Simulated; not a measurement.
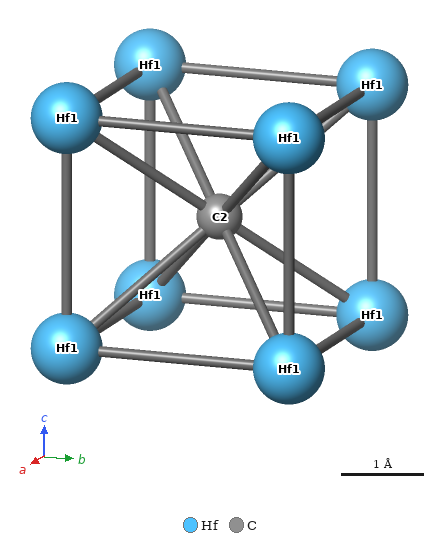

**Figure 1.** The structure as given in the input (ball-and-stick view of the cell of the calculation, seen slightly off an axis; atoms are numbered from 1 in the order of the input).

**Band-structure calculation, with input and output: HfC**

System: HfC (Pm-3m, 2 atoms in the cell).
Method: DFT, PBE, PAW with the program's default frozen-core files, scalar-relativistic, no spin polarisation.

It belongs to a series of runs on one base structure; here: volume scaled by 1, PAW files. Figures and captions count atoms from 1; the log counts them from 0 in places.

Log
```
Engine: dft, x86_64-unknown-linux-gnu
Pseudopotentials: kind: paw
Pseudopotential: Hf, paw, valence charge 26, recommended cutoff 420 eV (normal), Hf.paw
Pseudopotential: C, paw, valence charge 4, recommended cutoff 420 eV (normal), C.paw
Functional definition: PBE
  parameter kappa = 0.804
  parameter beta = 0.06672455060314922
  exchange = pbe_x(kappa = kappa, mu = beta*pi^2/3)
  correlation = pbe_c(beta = beta)
Crystal: 2 atoms, lattice volume = 24.426 Å³
Basis set: ecut = 420 eV, 461 PW (Γ), exchange–correlation on 40×40×40 points (8 copies of the dense FFT grid, shifted against one another)
Bands: 19, of which v1, the nominal top of the filled ones, is band 15 counted from 1 (14 counted from 0)
Symmetry: 48 space group operations
Space group: Pm-3m (ITA 221), of the structure as read, at distance tolerance 2.9e-5 Å
k-points: 120 of 2744
Non-local potential: Hf, projectors of the file, l = 0: 3, l = 1: 2, l = 2: 2, l = 3: 3
Non-local potential: C, projectors of the file, l = 0: 2, l = 1: 2, l = 2: 1
PAW form: soft (Blöchl's): semilocal exchange-correlation on the pseudo side does not see the compensation charge
PAW one-centre angular grid: Hf, 590 points (default); XC on 64 Gauss nodes
PAW one-centre angular grid: C, 110 points (default); XC on 64 Gauss nodes
Initial density: superposition of atomic densities (neutral atoms: chi_scale 0, normalization atom), corrected by the library's trained network
Initial wavefunctions: pseudopotential atomic-orbital guess
Functional: x = pbe(κ = 0.804, μ = 0.2195149727645171), c = pbe(β = 0.06672455060314922)
SCF iter   1: F=—  HF=-15971.442540 eV  |F-HF|=—  |Δ(HF+E_count)|=         —  Δρ=4.40e-3  dr2=3.24e-3  ethr=1.77e-3  ⟨swp⟩=5.0  Hψ=9515  notcnv=0
preconditioner: auto → none  [metal: Δε(μ)=0.001 eV  Ē_g=17.783 eV  σ=0.080 eV  W_gap=0.00  n_scr=6 (ndim 8)  ℏωp=39.8 eV  f_vac=0.000  D(μ)=2.00/eV (n_scr^D=26)  sad-step TF]
SCF iter   2: F=—  HF=-15971.442794 eV  |F-HF|=—  |Δ(HF+E_count)|=   2.54e-4  Δρ=2.82e-3  dr2=1.61e-3  ethr=1.08e-5  ⟨swp⟩=2.5  Hψ=4459  notcnv=0
SCF iter   3: F=—  HF=-15971.443066 eV  |F-HF|=—  |Δ(HF+E_count)|=   2.72e-4  Δρ=5.84e-4  dr2=7.04e-5  ethr=5.38e-6  ⟨swp⟩=2.0  Hψ=3551  notcnv=0
SCF iter   4: F=—  HF=-15971.442897 eV  |F-HF|=—  |Δ(HF+E_count)|=   1.69e-4  Δρ=2.40e-4  dr2=4.22e-6  ethr=2.35e-7  ⟨swp⟩=2.7  Hψ=4297  notcnv=0
SCF iter   5: F=—  HF=-15971.442968 eV  |F-HF|=—  |Δ(HF+E_count)|=   7.11e-5  Δρ=4.64e-5  dr2=6.86e-7  ethr=1.41e-8  ⟨swp⟩=2.2  Hψ=3510  notcnv=0
SCF iter   6: F=-15971.442968 eV  HF=-15971.442968 eV  |F-HF|=1.49e-8  |Δ(HF+E_count)|=   2.51e-7  Δρ=3.77e-6  dr2=3.25e-9  ethr=3.33e-10  ⟨swp⟩=3.9  Hψ=11081  notcnv=0
SCF 1 converged in 6 iterations: F = -15971.442968 eV  dr2 = 3.25e-9
  greatest PAW one-centre occupation: 0.998 electrons in one spin orbital (limit 2), on the Hf atom at site 0 (counted from 0), in its partial waves of l = 0
NSCF: frozen V_eff on 57 k-points
SCF converged after 6 iterations
Free energy (F): -15971.442968 eV
Harris-Foulkes:  -15971.442968 eV  (|F-HF|=1.49e-8)
Internal energy: -15971.401304 eV  (E = F + TS)
E sigma→0 (E₀):  -15971.422136 eV
Entropy (-TS):   -0.041664 eV (-20.832 meV/atom)
Fermi energy:    21.149802 eV
--- Per-component energies (eV) ---
  E_band       = 131.748350
  E_kinetic    = 511.536233
  E_local      = -4956.815417  (includes V_loc(G=0)·N_el)
  E_nonlocal   = -1217.272169
  E_hartree    = 2352.025344
  E_xc         = -348.629113
  E_vxc        = -326.600185  (∫ρ·V_xc dr)
  E_paw        = -7026.224750  (= ΣΔE_a)
  E_vpaw       = 1416.853486  (= ΣTr[D̂ρ^β])
  E_aug_tail   = 0.000004  (compensation charges beyond the density's cutoff)
  E_ewald      = -5286.021436
  E_smearing   = -0.041664  (= −TS)
  E_closure    = -0.000000  (closes the sum)
  Σ components = -15971.442968   (vs F -15971.442968, Δ=0.00e0)
--- Forces (eV/Å), atoms counted from 1 ---
  atom   1  Hf     0.00000000     0.00000000     0.00000000
  atom   2  C      0.00000000     0.00000000     0.00000000
  max |Σ_I F_I| component: 1.15e-30 eV/Å
--- Stress (GPa, compression-positive) ---
       -0.000508       0.000000       0.000000
        0.000000      -0.000508       0.000000
        0.000000       0.000000      -0.000508
  P = ⅓ Tr σ = -0.0005 GPa (-0.005 kbar)
--- Band table (eV; the first three rows and the last of 120) ---
  k-point 0: bands = ["-40.5471", "-8.8246", "-8.8246", "-8.8246", "8.3904", "9.5733", "9.5733", "9.5733", "9.5973", "9.5973", "9.5973", "9.6278", "19.2474", "19.2474", "22.2376", "22.2376", "22.2376", "27.2634", "27.2634"]
  k-point 1: bands = ["-40.5439", "-8.8800", "-8.8196", "-8.8196", "8.4989", "9.5716", "9.5749", "9.5749", "9.5925", "9.5990", "9.5990", "9.6270", "19.1742", "19.2961", "22.1013", "22.1013", "22.1780", "27.2894", "27.3734"]
  k-point 2: bands = ["-40.5350", "-9.0329", "-8.8056", "-8.8056", "8.8104", "9.5669", "9.5785", "9.5785", "9.5830", "9.6047", "9.6047", "9.6247", "18.7735", "19.4365", "21.7445", "21.7445", "22.3498", "27.3631", "27.6690"]
  k-point 119: bands = ["-40.3589", "-9.5344", "-9.5344", "-9.5344", "9.4464", "9.5704", "9.5704", "9.5704", "9.6333", "9.6333", "9.6333", "14.0148", "15.6575", "15.6575", "15.6575", "29.8661", "29.8661", "29.8661", "30.1646"]
--- Löwdin populations: 2 sites ---
  site symbol       q [e]
     0     Hf     25.3079
     1      C      4.6464
  spilling = 0.001522 (of n_electrons = 30.000000)
```

File populations.tsv
```
# site	symbol	l	j	q
# orbitals = lowdin
# n_electrons = 30.000000
# spilling = 0.001522
0	Hf	0_5S	-	1.941707
0	Hf	0_6S	-	0.502455
0	Hf	1_5P	-	5.963684
0	Hf	2_5D	-	2.909046
0	Hf	3_4F	-	13.990999
1	C	0_2S	-	1.350562
1	C	1_2P	-	3.295876
```

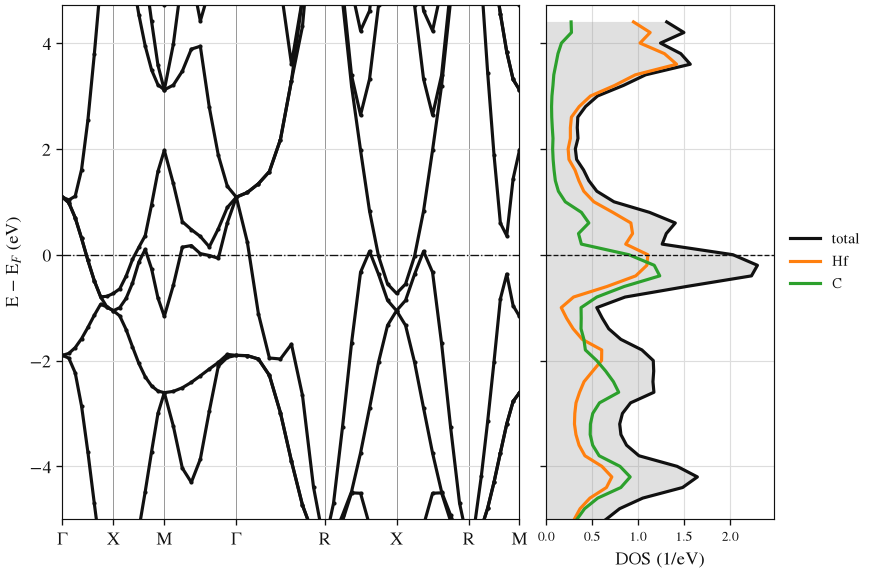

**Figure 2.** Band structure along Γ–X–M–Γ–R–X–R–M and density of states (projected on Löwdin-orthogonalised atomic shells), with energies from the Fermi level. Bands cross the Fermi level: a metal at this level of theory.

The run was set up as follows.

The input
```yaml
crystal:
  lattice:
    - [2.9014548755, 0.0, 0.0]
    - [0.0, 2.9014548755, 0.0]
    - [0.0, 0.0, 2.9014548755]
  atoms:
    - { symbol: Hf, position: [0.0, 0.0, 0.0] }
    - { symbol: C, position: [0.5, 0.5, 0.5] }
kpoints:
  mp_grid: { grid: [14, 14, 14] }
  band_path:
    path:
      - [0.0, 0.0, 0.0]
      - [0.0, 0.5, 0.0]
      - [0.5, 0.5, 0.0]
      - [0.0, 0.0, 0.0]
      - [0.5, 0.5, 0.5]
      - [0.0, 0.5, 0.0]
      - [0.5, 0.5, 0.5]
      - [0.5, 0.5, 0.0]
    npoints: 8
scf:
  occupations: { method: fermi_dirac, width: 0.08 }
hamiltonian:
  xc: pbe
  pseudopotentials: { kind: paw }
output:
  forces: true
  stress: true
  eigenvalues: true
  populations: true
  dos: { projected: true, de: 0.2, e_range: [-14, 8] }
```

Launched with:
```bash
dft run input.yaml --threads 1 --pin off --max-ram 2048MiB --backend cpu --events-out ev --progress --plain --runs-dir out
```

Results in brief

| quantity | value |
| --- | --- |
| outcome | converged |
| space group (tolerance 0.01 Å) | Pm-3m (221) |
| electrons treated | 30 |
| free energy | −15971.4430 eV |
| Fermi energy | 21.150 eV |
| pressure | 0.00 GPa |
| electronic character | metal |
| largest force (length of the vector) | under 0.001 eV/Å |
| hardware | 1 thread of Intel Xeon (Granite Rapids), 64 GiB of memory available, shared host |
| wall time | 2.2 s |
| peak memory | 0.39 GiB |

Notes

Spin–orbit coupling is left out, which matters for Hf.
